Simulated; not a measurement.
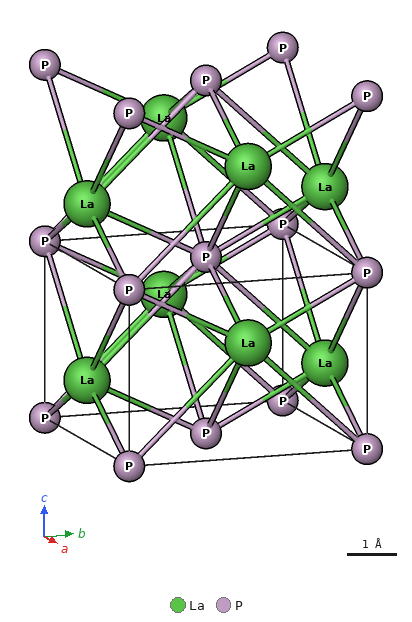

Fig. 1: The structure as given in the input (ball-and-stick view of the cell of the calculation, repeated 1 × 1 × 2, seen slightly off an axis). An atom can appear more than once, as a periodic image.

## Run report: LaP, band-structure calculation

The run: band-structure calculation of LaP (P4/nmm, 4 atoms in the cell). Method and program: DFT PBE, scalar-relativistic, plane waves, PAW, no spin polarisation.

The structure was built on a prototype by a generator; it need not be a known phase.

The program's output
```
La: projections on atomic orbitals take those of the free atom [Kr 4d10] 4f0 5s2 5p6 5d1 6s2, of charge +0.00 (hamiltonian.pseudopotentials.projection_atoms); the dataset's partial waves leave at most 1.9e-5 of an orbital's norm unspanned inside its sphere
scf.n_extra_bands = 17 over 16 filled bands (N_el = 32.0): the run solves 33 bands
Engine: dft, aarch64-unknown-linux-gnu
Pseudopotentials: kind: paw
Pseudopotential: La, paw, valence charge 11, recommended cutoff 420 eV (normal), La.paw
Pseudopotential: P, paw, valence charge 5, recommended cutoff 420 eV (normal), P.paw
Functional definition: PBE
  parameter kappa = 0.804
  parameter beta = 0.06672455060314922
  exchange = pbe_x(kappa = kappa, mu = beta*pi^2/3)
  correlation = pbe_c(beta = beta)
Crystal: 4 atoms, lattice volume = 101.360 Å³
Basis set: ecut = 420 eV, 2029 PW (Γ), exchange–correlation on 72×72×50 points (8 copies of the dense FFT grid, shifted against one another)
Bands: 33, of which v1, the nominal top of the filled ones, is band 16 counted from 1 (15 counted from 0)
Symmetry: 16 space group operations
Space group: P4/nmm (ITA 129), of the structure as read, at distance tolerance 4.7e-5 Å
k-points: 90 of 640
Non-local potential: La, projectors of the file, l = 0: 3, l = 1: 2, l = 2: 2, l = 3: 3
Non-local potential: P, projectors of the file, l = 0: 2, l = 1: 2, l = 2: 2
PAW form: soft (Blöchl's): semilocal exchange-correlation on the pseudo side does not see the compensation charge
PAW one-centre angular grid: La, 590 points (default); XC on 64 Gauss nodes
PAW one-centre angular grid: P, 110 points (default); XC on 64 Gauss nodes
Initial density: superposition of atomic densities (neutral atoms: chi_scale 0, normalization atom), corrected by the library's trained network
Initial wavefunctions: pseudopotential atomic-orbital guess
Functional: x = pbe(κ = 0.804, μ = 0.2195149727645171), c = pbe(β = 0.06672455060314922)
SCF iter   1: F=—  HF=-14016.726330 eV  |F-HF|=—  |Δ(HF+E_count)|=         —  Δρ=4.17e-3  dr2=1.22e-2  ethr=1.77e-3  ⟨swp⟩=6.3  Hψ=13872  notcnv=0  defer=26
preconditioner: auto → Kerker (q_TF=auto, 2.251 Å⁻¹)  [metal: Δε(μ)=0.026 eV  Ē_g=11.285 eV  σ=0.050 eV  W_gap=0.28  n_scr=18 (ndim 8)  ℏωp=19.5 eV  f_vac=0.000  D(μ)=0.48/eV (n_scr^D=0)]
SCF iter   2: F=—  HF=-14016.724907 eV  |F-HF|=—  |Δ(HF+E_count)|=   1.42e-3  Δρ=2.16e-3  dr2=2.89e-3  ethr=3.81e-5  ⟨swp⟩=2.1  Hψ=5565  notcnv=0  defer=977
SCF iter   3: F=—  HF=-14016.725936 eV  |F-HF|=—  |Δ(HF+E_count)|=   1.03e-3  Δρ=5.52e-4  dr2=2.28e-4  ethr=9.02e-6  ⟨swp⟩=2.4  Hψ=3805  notcnv=0  defer=977
SCF iter   4: F=—  HF=-14016.726104 eV  |F-HF|=—  |Δ(HF+E_count)|=   1.68e-4  Δρ=1.25e-4  dr2=1.95e-5  ethr=7.13e-7  ⟨swp⟩=2.9  Hψ=3376  notcnv=0  defer=977
SCF iter   5: F=—  HF=-14016.726133 eV  |F-HF|=—  |Δ(HF+E_count)|=   2.90e-5  Δρ=2.85e-5  dr2=8.38e-7  ethr=6.09e-8  ⟨swp⟩=3.0  Hψ=3656  notcnv=0  defer=977
SCF iter   6: F=-14016.726133 eV  HF=-14016.726133 eV  |F-HF|=1.01e-8  |Δ(HF+E_count)|=   3.59e-7  Δρ=6.17e-6  dr2=5.04e-8  ethr=3.13e-10  ⟨swp⟩=15.0  Hψ=23048  notcnv=0
SCF 1 converged in 6 iterations: F = -14016.726133 eV  dr2 = 5.04e-8
  greatest PAW one-centre occupation: 0.971 electrons in one spin orbital (limit 2), on the La atom at site 1 (counted from 0), in its partial waves of l = 0
```

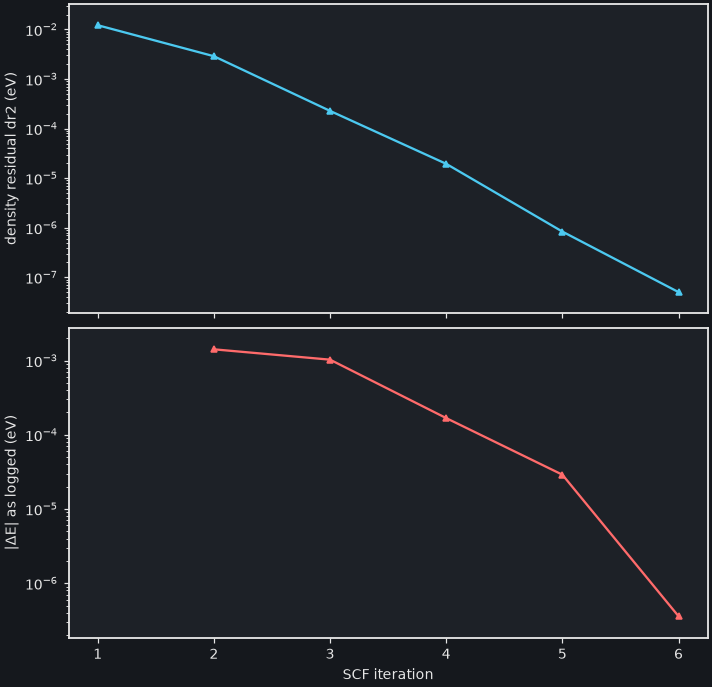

Fig. 2: Convergence of the self-consistent field: density residual dr2 and size of the energy change against the SCF iteration. The residual falls at every step.

```
NSCF: frozen V_eff on 129 k-points
NSCF: frozen V_eff on 224 k-points
SCF converged after 6 iterations
Free energy (F): -14016.726133 eV
Harris-Foulkes:  -14016.726133 eV  (|F-HF|=1.01e-8)
Internal energy: -14016.725523 eV  (E = F + TS)
E sigma→0 (E₀):  -14016.725828 eV
Entropy (-TS):   -0.000610 eV (-0.153 meV/atom)
Fermi energy:    10.819881 eV
--- Per-component energies (eV) ---
  E_band       = -41.405148
  E_kinetic    = 524.353517
  E_local      = -698.062541  (includes V_loc(G=0)·N_el)
  E_nonlocal   = 261.570338
  E_hartree    = 216.444385
  E_xc         = -402.457356
  E_vxc        = -417.765424  (∫ρ·V_xc dr)
  E_paw        = -11973.526989  (= ΣΔE_a)
  E_vpaw       = -144.391636  (= ΣTr[D̂ρ^β])
  E_aug_tail   = 0.000006  (compensation charges beyond the density's cutoff)
  E_ewald      = -1945.046882
  E_smearing   = -0.000610  (= −TS)
  E_closure    = -0.000000  (closes the sum)
  Σ components = -14016.726133   (vs F -14016.726133, Δ=0.00e0)
--- Forces (eV/Å), atoms counted from 1 ---
  atom   1  La     0.00000000     0.00000000     0.00505569
  atom   2  La     0.00000000     0.00000000    -0.00505569
  atom   3  P      0.00000000     0.00000000     0.00000000
  atom   4  P      0.00000000     0.00000000    -0.00000000
  max |Σ_I F_I| component: 0.00e0 eV/Å
--- Stress (GPa, compression-positive) ---
        0.008288       0.000000       0.000000
        0.000000       0.008288       0.000000
        0.000000       0.000000       0.018205
  P = ⅓ Tr σ = 0.0116 GPa (0.116 kbar)
--- Band table (eV; the first three rows and the last of 90) ---
  k-point 0: bands = ["-21.7965", "-21.6807", "-5.8567", "-5.8567", "-5.2759", "-5.2759", "-5.2282", "-5.1430", "0.7179", "1.3980", "8.8692", "8.8962", "8.8962", "10.3047", "10.5894", "10.5920", "10.5920", "10.9542", "12.6000", "12.6631", "12.6631", "12.6713", "12.9321", "12.9611", "12.9611", "13.0387", "13.0633", "13.0633", "13.1796", "13.4158", "13.4158", "13.4575", "13.7677"]
  k-point 1: bands = ["-21.7883", "-21.6753", "-5.8374", "-5.8374", "-5.3355", "-5.2733", "-5.2733", "-5.2140", "0.8277", "1.4587", "8.6995", "8.6995", "8.8014", "10.0640", "10.3817", "10.4681", "10.4681", "11.1518", "12.3125", "12.7410", "12.7410", "12.8065", "12.9624", "12.9624", "12.9901", "13.0765", "13.0765", "13.1833", "13.2087", "13.4180", "13.4180", "13.4386", "13.7686"]
  k-point 2: bands = ["-21.7664", "-21.6615", "-5.7849", "-5.7849", "-5.5909", "-5.4053", "-5.2681", "-5.2681", "1.1171", "1.6288", "8.2515", "8.2515", "8.3888", "9.0605", "10.1597", "10.1597", "10.6071", "11.7076", "12.4558", "12.8562", "12.8562", "12.8735", "12.9309", "13.0083", "13.0083", "13.1113", "13.1113", "13.2623", "13.4003", "13.4070", "13.4070", "13.4531", "13.9651"]
  k-point 89: bands = ["-21.6638", "-21.6638", "-5.9788", "-5.9788", "-5.7408", "-5.7408", "-5.3323", "-5.3323", "1.9344", "1.9344", "8.5644", "8.5644", "8.5715", "8.5715", "10.0937", "10.0937", "11.2727", "11.2727", "12.3547", "12.3547", "12.8131", "12.8131", "12.8797", "12.8797", "13.0291", "13.0291", "13.2029", "13.2029", "13.2962", "13.2962", "13.3512", "13.3512", "13.6553"]
--- Löwdin populations: 4 sites ---
  site symbol       q [e]
     0     La     10.6909
     1     La     10.6909
     2      P      5.2725
     3      P      5.2725
  spilling = 0.002287 (of n_electrons = 32.000000)
--- Bader charges: 4 sites ---
  site symbol  charge [e]  shift [e]
     0     La      1.4934     0.0000
     1     La      1.4934     0.0000
     2      P     -1.4934     0.0000
     3      P     -1.4933     0.0000
  estimated error of the sums over rays = 4.1e-4 e
--- Occupation matrices: 2 shells (Löwdin-built; ε = 2.00e-2, provisional) ---
  La0 f_4F: site group C4v (4mm)
  La0 f_4F -      Tr n = 0.1363  λ = 0.008 0.008 0.015 0.015 0.023 0.023 0.045  [6× z3 0.17 E(0.67) | z(x2-y2) 1.00 B1(1.00)]
  La1 f_4F: site group C4v (4mm)
  La1 f_4F -      Tr n = 0.1363  λ = 0.008 0.008 0.015 0.015 0.023 0.023 0.045  [6× z3 0.17 E(0.67) | z(x2-y2) 1.00 B1(1.00)]
  Tr n, λ and their labels are of the run-group-symmetrised matrices; stabiliser: 32 of 32 elements of G0×{1,Θ} (closed), max defect 7.7e-17 at τ = 4.2e-3
```

File bader_charges.tsv
```
# site	symbol	x_ang	y_ang	z_ang	partial_charge_e	electrons	volume_ang3	relative_density_drop	shared_charge_e	partial_wave_shift_e
# quadrature_error_electrons = 4.1e-4
0	La	2.6081	0.0000	1.3029	1.49339	55.50661	22.68	-	1.49339	0.00000
1	La	0.0000	2.6081	2.4224	1.49339	55.50661	22.68	-	1.49339	0.00000
2	P	0.0000	0.0000	0.0000	-1.49344	16.49344	28.00	-	-1.49344	0.00000
3	P	2.6081	2.6081	0.0000	-1.49334	16.49334	28.00	-	-1.49334	0.00000
```

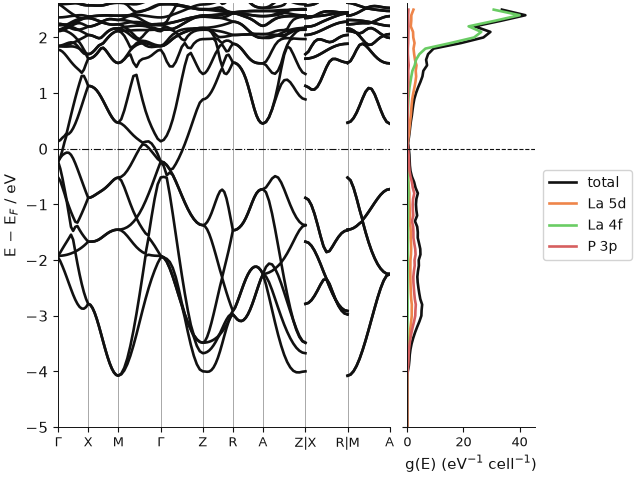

Fig. 3: Band structure along Γ–X–M–Γ–Z–R–A–Z|X–R|M–A and density of states (projected on Löwdin-orthogonalised atomic shells), with energies from the Fermi level. Bands cross the Fermi level: a metal at this level of theory.

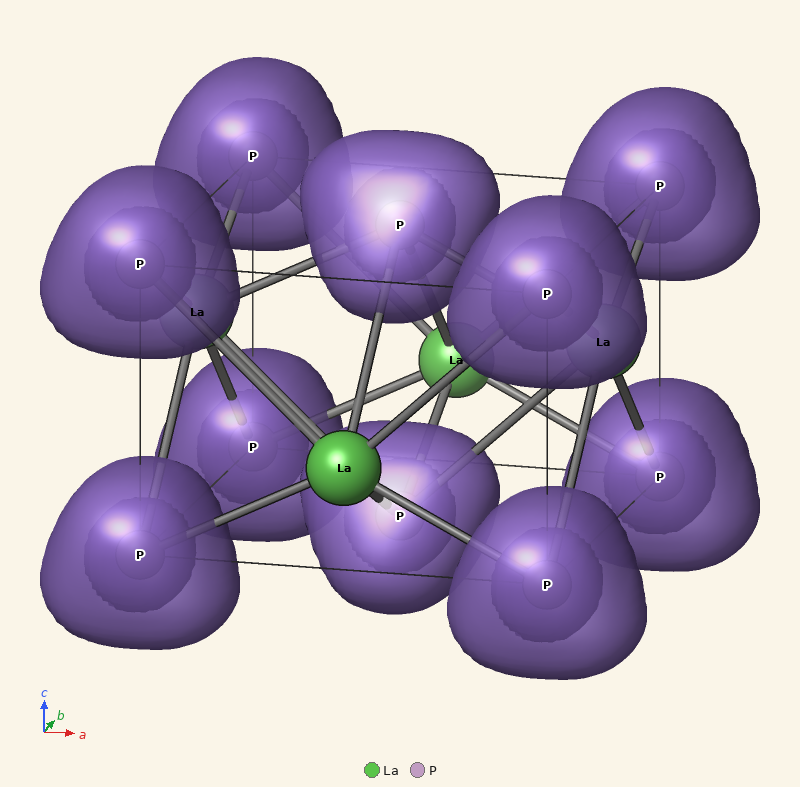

Fig. 4: Isosurface of the ELF at 0.75 (purple), seen slightly off an axis. Only the valence region is drawn (cores and ρ < 0.01 e/Å³ removed). Sticks mark near contacts. The outline is the cell set on symmetry axes. Values along the shortest contacts: La–P (2.92 Å): the ELF peaks at about 0.85 in the valence shell of P, 0.9 Å from its nucleus, and drops to about 0.25 between the two atoms; a polar contact without a shared pair, in a metal. Core electrons are frozen (PAW), so the fields are smoothed inside the atomic spheres.

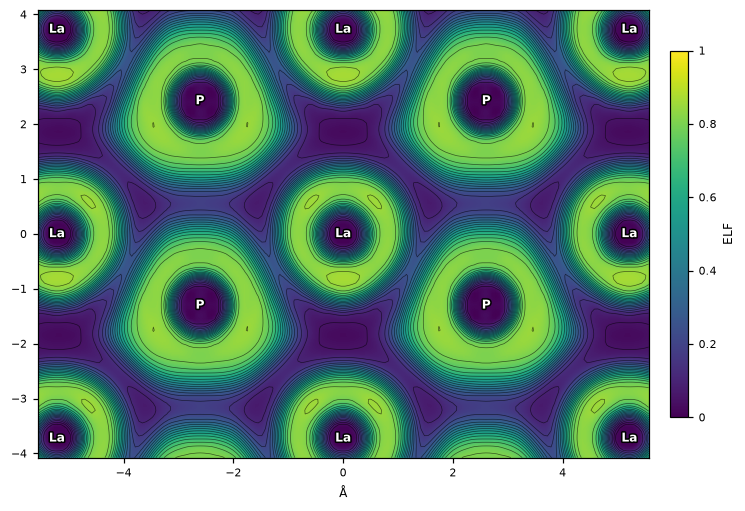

Fig. 5: Electron localisation function on the (100) plane of the conventional cell. La–P (2.92 Å): the ELF peaks at about 0.85 in the valence shell of P, 0.9 Å from its nucleus, and drops to about 0.25 between the two atoms; a polar contact without a shared pair, in a metal. The strong features right at La lie inside the PAW spheres (semicore, d or f shells) and say nothing about bonding.

This output came from the following input.

The input
```yaml
crystal:
  lattice:
    - [5.216194503, 0.0, 0.0]
    - [0.0, 5.216194503, 0.0]
    - [0.0, 0.0, 3.7252907628]
  atoms:
    - { symbol: La, position: [0.5, 0.0, 0.3497536863] }
    - { symbol: La, position: [0.0, 0.5, 0.6502463137] }
    - { symbol: P, position: [0.0, 0.0, 0.0] }
    - { symbol: P, position: [0.5, 0.5, 0.0] }
basis:
  ecutwfc: 420
  ecutrho_ratio: 4
kpoints:
  mp_grid: { grid: [8, 8, 10] }
  band_path:
    path:
      - [[0.0, 0.0, 0.0], [0.0, 0.5, 0.0], [0.5, 0.5, 0.0], [0.0, 0.0, 0.0], [0.0, 0.0, 0.5], [0.0, 0.5, 0.5], [0.5, 0.5, 0.5], [0.0, 0.0, 0.5]]
      - [[0.0, 0.5, 0.0], [0.0, 0.5, 0.5]]
      - [[0.5, 0.5, 0.0], [0.5, 0.5, 0.5]]
    npoints: 14
hamiltonian:
  xc: pbe
scf:
  occupations: { method: gaussian, width: 0.05 }
  n_extra_bands: 17
output:
  forces: true
  stress: true
  eigenvalues: true
  populations: true
  hubbard: { sites: [{ species: La, l: f }] }
  dos: { projected: true, de: 0.02, nscf_kmesh: { grid: [12, 12, 15] } }
  bader: true
  write_density: true
  write_potential: true
  elf: true
  volumetric_format: npy
```

Launch command:
```bash
dft run input.yaml --threads 2 --pin off --max-ram 2662MiB --backend cpu --events-out ev --progress --plain --runs-dir out
```

Key numbers

```json
{"quantity": "outcome", "value": "converged"}
{"quantity": "space group (tolerance 0.01 Å)", "value": "P4/nmm (129)"}
{"quantity": "electrons treated", "value": "32"}
{"quantity": "free energy", "value": "−14016.7261 eV"}
{"quantity": "Fermi energy", "value": "10.820 eV"}
{"quantity": "gap on the k-point mesh", "value": "none (metallic)"}
{"quantity": "pressure", "value": "0.01 GPa"}
{"quantity": "largest force (length of the vector)", "value": "0.005 eV/Å"}
{"quantity": "hardware", "value": "2 threads of Arm Neoverse V2, 24 GiB of memory available, shared host"}
{"quantity": "wall time", "value": "32 s (CPU time 64 s)"}
{"quantity": "peak memory", "value": "0.68 GiB"}
```
